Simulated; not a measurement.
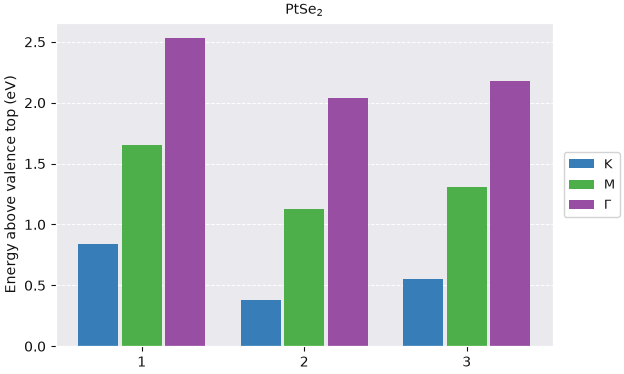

Lowest conduction level at each named k point, counted from the valence-band top at Γ, by several methods on one cell of CdI2-type PtSe₂, space group P-3m1, 3 atoms in the cell, relaxed with r2SCAN+rVV10, then under −2.5 % epitaxial xy strain; a = 3.635 Å, c = 5.628 Å (hexagonal axes). All runs are without spin-orbit coupling and carry no moments. Points keep the names that they have in the unstrained cell. The names follow the standardised cell of this lattice; in reduced coordinates of the cell that was run, K is (0.333, 0.333, 0) and M is (0.5, 0, 0). The cell is at 6 GPa in PBE. The smallest gap lies off these points.

Q: Which column is which method? They are r2SCAN, HSE06 and PBE.

A: 1 is HSE06; 2 is PBE; 3 is r2SCAN.

| method | program | K (eV) | M (eV) | Γ (eV) |
| --- | --- | --- | --- | --- |
| PBE | unnamed code | 0.38 | 1.13 | 2.04 |
| r2SCAN | unnamed code | 0.55 | 1.31 | 2.18 |
| HSE06 | unnamed code | 0.84 | 1.65 | 2.53 |

Q: Does HSE06 shift these levels rigidly from PBE?

A: The shifts are +0.46 eV at K, +0.52 eV at M and +0.49 eV at Γ, and at points that aren't plotted +0.55 eV (A), +0.50 eV (L) and +0.58 eV (H): over the named points that both runs hold, a spread of 0.12 eV on a mean of 0.52 eV, so one shift describes them only roughly.

Settings. PBE: built-in PAW set, 12×12×6 k mesh, 420 eV cutoff, Fermi-Dirac smearing of 0.02 eV. r2SCAN: built-in PAW set, 12×12×6 k mesh, 500 eV cutoff, fixed occupations. HSE06: built-in PAW set, 6×6×4 k mesh, 420 eV cutoff, fixed occupations.

Spin-orbit coupling is left out, which matters for Pt and Se. The cell was built by a generator and needn't be a form met in nature. LDA, GGA and most meta-GGA functionals understate gaps. r2SCAN and HSE06: the PAW data sets were made with another functional. HSE06: the k mesh is thin for exact exchange. Over all k points computed the smallest gap is 0.17 eV in PBE, 0.35 eV in r2SCAN and 0.60 eV in HSE06, from the valence top at Γ to the conduction bottom at a point off the named ones. The names follow the standardised cell of this lattice; in reduced coordinates of the cell that was run, A is (0, 0, 0.5), L is (0.5, 0, 0.5) and H is (0.333, 0.333, 0.5).

Wall time of the runs with 3 atoms in the input: PBE single point, 3.2 s; r2SCAN single point, 6.9 s; HSE06 single point, 89 s. They ran on 4 threads of Intel Xeon at 2.7 GHz. Launch command: `dft run input.yaml --threads 4 --pin off --max-ram 4608MiB --backend cpu --events-out ev --progress --plain --runs-dir out`. Each time covers all that its run computed. The hosts were shared, and the program was a development build.
